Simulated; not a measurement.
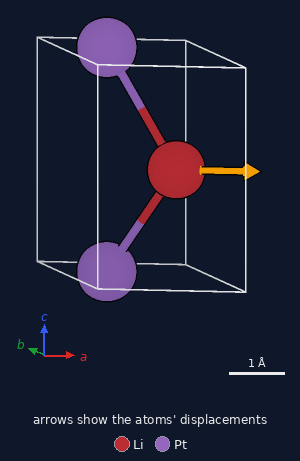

The lowest optical mode of a crystal of LiPt (a generated structure), space group P-6m2 (No. 187), at the zone centre. The orange arrows give the relative displacements of the atoms. Style: ball-and-stick. Shown: the cell of the calculation, slightly off an axis.

Theory: DFT PBE, scalar-relativistic, plane waves, PAW.

Input file:
```yaml
crystal:
  lattice:
    - [2.7597937286, 0.0, 0.0]
    - [-1.3798968643, 2.3900514782, 0.0]
    - [0.0, 0.0, 4.2336615465]
  atoms:
    - { symbol: Li, position: [0.6666666667, 0.3333333333, 0.5] }
    - { symbol: Pt, position: [0.3333333333, 0.6666666667, 0.0] }
basis:
  ecutwfc: 420
kpoints:
  mp_grid: { grid: [24, 24, 14] }
hamiltonian:
  xc: pbe
scf:
  occupations: { method: fermi_dirac, width: 0.15 }
output:
  eigenvalues: true
phonons:
  method: dfpt
  eigenvectors: true
```

Launched with:
```bash
dft run input.yaml --threads 1 --pin off --max-ram 2560MiB --backend cpu --events-out ev --progress --plain --runs-dir out
```

The frequencies depend somewhat on the k-mesh and the smearing.

Is this crystal at a minimum with respect to the drawn distortion?

Answer. Yes: this softest mode has a real frequency, and so have all others here. That speaks for this wave vector alone: the rest of the zone isn't judged here. This is the E′ mode (doubly degenerate; one member of the set is drawn) at 197 cm⁻¹, the lowest optical level, infrared- and Raman-active by symmetry. The Pt atoms hardly move; the Li sublattice moves as a whole against them, along a; the kinetic energy is shared as Li 97 %, Pt 3 %. In this calculation the crystal has no gap, so free carriers would screen its infrared response.

Time and hardware: the PBE phonon run behind this took 3.1 min of wall time on one thread of Arm Neoverse V2, with a peak memory of 1.5 GiB. The host was shared, so the time is rough. The program was a development build.
